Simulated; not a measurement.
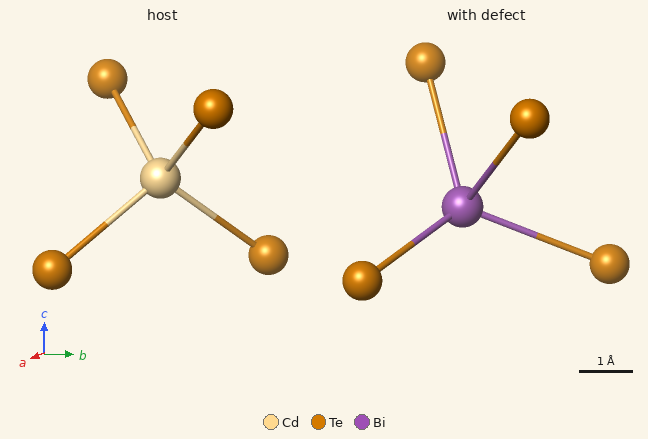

Left: perfect CdTe. Right: the same region with one point defect, after relaxing the atoms in a supercell of 64 sites. A ball-and-stick model of the atoms within 3.8 Å of one point, seen from a free direction.

The calculation used DFT, PBEsol, PAW, plane waves. (plane-wave cutoff 420 eV; k-point mesh 1 × 1 × 1; mesh shifted by (0.25, 0.25, 0.25); no spin polarisation) Fermi-Dirac smearing of 0.01 eV. A uniform background neutralises the charged cell. The axes drawn are those of the host's conventional cell.

**What kind of defect was made?**

A cadmium atom is replaced by bismuth.

The charge state of the cell is −1.

**How does the lattice respond?**

In the host the Cd atom has 4 Te at 2.81 Å; the Bi atom ends with 4 Te at 3.03 to 3.58 Å. Of the host's atoms, a tellurium atom moves furthest from its site, by 0.41 Å. The Bi atom itself moves about 1.17 Å from where it was put, the exact value depending on how a shift of the host is counted.

Limits of the set-up: the cell is charged, on a uniform background, and energies carry no finite-size correction.

The PBEsol relaxation behind this (64 atoms in its input) took 12 s of wall time on one NVIDIA GB200 GPU, with 8 threads of Arm Neoverse V2. Command: `dft run in.yaml --threads 8 --pin off --max-ram 118750MiB --runs-dir r --events-out ev --progress --plain --backend cuda --devices 0, --max-vram 170GiB`. The machine was shared, and the program was a development build.
